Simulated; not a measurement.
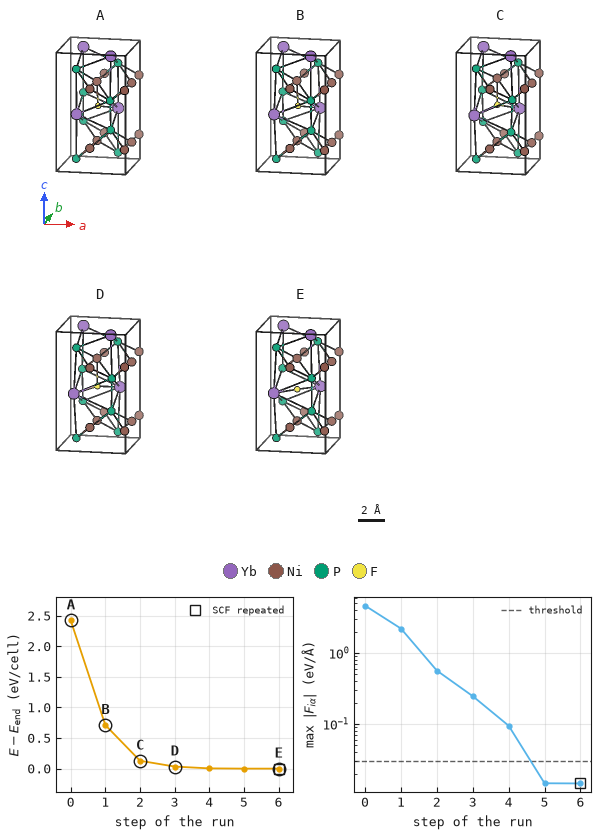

Frames of a relaxation of a defect cell of composition Yb$_{4}$Ni$_{8}$P$_{8}$F, marked on the history of the run. A ball-and-stick model of the cell of the calculation (origin shifted), seen slightly off an axis.

Atoms near the defect were shaken at random by about 0.05 Å in each direction, so part of the fall in energy undoes that.

The calculation used DFT PBE, scalar-relativistic, plane waves, PAW.

Input file:
```yaml
crystal:
  lattice:
    - [3.8630284261, -3.8630284261, 0.0]
    - [3.8630284261, 3.8630284261, 0.0]
    - [0.0, 0.0, 9.4021404481]
  atoms:
    - { symbol: Yb, position: [0.0, 0.5, 0.5] }
    - { symbol: Yb, position: [0.5017369394, 0.507007989, -0.0035731596] }
    - { symbol: Yb, position: [0.5, 0.0, 0.5] }
    - { symbol: Yb, position: [0.0093752661, -0.0106523891, -0.0017641038] }
    - { symbol: Ni, position: [0.75, 0.25, 0.25] }
    - { symbol: Ni, position: [0.25, 0.25, 0.75] }
    - { symbol: Ni, position: [0.25, 0.75, 0.25] }
    - { symbol: Ni, position: [0.75, 0.75, 0.75] }
    - { symbol: Ni, position: [0.2463344782, 0.2521797477, 0.2469034294] }
    - { symbol: Ni, position: [0.75, 0.25, 0.75] }
    - { symbol: Ni, position: [0.75, 0.75, 0.25] }
    - { symbol: Ni, position: [0.25, 0.75, 0.75] }
    - { symbol: P, position: [0.0, 0.5, 0.877754494] }
    - { symbol: P, position: [0.5, 0.5, 0.377754494] }
    - { symbol: P, position: [0.5, 0.0, 0.877754494] }
    - { symbol: P, position: [0.0, 0.0, 0.377754494] }
    - { symbol: P, position: [0.0, 0.0, 0.622245506] }
    - { symbol: P, position: [0.490405428, 0.0023974591, 0.124228575] }
    - { symbol: P, position: [0.5, 0.5, 0.622245506] }
    - { symbol: P, position: [0.0009273253, 0.4935082423, 0.1161213916] }
    - { symbol: F, position: [0.2649856706, 0.2478934341, 0.0421205731] }
basis:
  ecutwfc: 420
  xc_grid: 2
kpoints:
  mp_grid: { grid: [4, 4, 2], shift: [0.5, 0.5, 0.5] }
hamiltonian:
  xc: pbe
scf:
  occupations: { method: gaussian, width: 0.05 }
output:
  forces: true
  stress: false
  eigenvalues: true
  write_density: true
  write_potential: true
  elf: true
  volumetric_format: npy
relax:
  adjacent_minimum: "off"
  f_tol: 0.03
  max_steps: 40
```

Launched with:
```bash
dft run input.yaml --threads 8 --pin off --max-ram 14336MiB --backend cpu --events-out ev --progress --plain --runs-dir out
```

What happens along the run?

Answer. After 5 accepted moves (6 points after the start) the energy has fallen by 2.424 eV per cell of the calculation. The largest force component goes from 4.6 to 0.015 eV/Å. 1 step only repeated the SCF at the same geometry. The atom that moves furthest is F21 (0.36 Å along [−1 0 −3]). Largest moves by element: F 0.36 Å, P 0.27 Å, Yb 0.23 Å, Ni 0.19 Å. The lattice vectors keep their values. Some distances before and after: Ni9–F21 1.928 → 2.451 Å, P18–F21 1.978 → 2.417 Å, Yb2–Yb4 3.826 → 3.426 Å, Yb4–P18 2.883 → 3.255 Å. Bond angles that change, for instance: Yb2–F21–Yb4 155.5° → 178.0°, P18–Ni7–P20 115.4° → 122.5°, P14–Ni11–P16 116.2° → 123.1°. From step 0 to 1: Yb4 moves most (0.20 Å), energy −1.712 eV per cell of the calculation. From step 1 to 2: Ni9 moves most (0.20 Å), energy −0.583 eV per cell of the calculation. From step 2 to 3: F21 moves most (0.20 Å), energy −95.0 meV per cell of the calculation. From step 3 to 6: F21 moves most (0.26 Å), energy −33.7 meV per cell of the calculation.

Limits of the set-up: the cell has an odd number of electrons but was run without spin polarisation; the periodic images lie only 5.5 Å apart, so the values are limited by the cell's size; an element that often carries a moment was run without spin polarisation; 4f states are treated without a Hubbard U.

The PBE relaxation behind this (21 atoms in its input) took 51 s of wall time on 8 threads of AMD EPYC 9R45 (Zen 5), with a peak memory of 2.3 GiB. The host was shared, so the time is rough. The program was a development build.
